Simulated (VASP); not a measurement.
Hf2S (space group P4/mmm, No. 123): a model structure set up as the input of an electronic-structure calculation (not necessarily at equilibrium).

```yaml
crystal:
  lattice:
    - [3.72491, 0.00000, 0.00000]
    - [0.00000, 3.72491, 0.00000]
    - [0.00000, 0.00000, 5.25705]
  atoms:
    - { symbol: Hf, position: [0.50000, 0.50000, 0.00000] }
    - { symbol: Hf, position: [0.50000, 0.50000, 0.50000] }
    - { symbol: S, position: [0.00000, 0.00000, 0.50000] }
```

Bonds are taken as Hf–Hf below 3 Å and Hf–S below 3 Å; no other contact counts. The graph is simplified in the usual way: terminal and isolated atoms are pruned, two-connected atoms become edges.

Derive the underlying net.

The result is a binodal (4,6)-connected, three-periodic net: S is a 4-connected node; Hf(1d) is a 6-connected node, in the ratio 1:1. Hf(1c) becomes part of the edges. It is a single net, without interpenetration.

| node | links | point symbol | coordination sequence |
| --- | --- | --- | --- |
| S | 4 | 4⁴·6² | 4 16 38 66 102 146 |
| Hf(1d) | 6 | 4⁴·6¹⁰·8 | 6 18 38 66 102 146 |

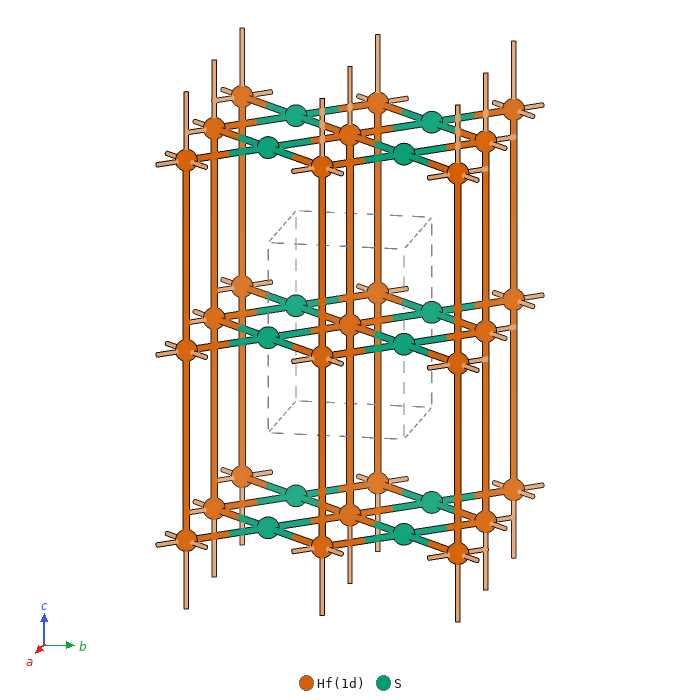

Nodes are coloured by topological kind. Edges to nodes outside the piece are drawn as stubs.

Cost: the PBE single point behind this (3 atoms in its input) took 26 s (wall time) on one MPI rank of Intel Xeon Platinum 8488C (Sapphire Rapids). Command: `mpirun -np 1 vasp_std > vasp.out`. The host was shared, so the time is rough.
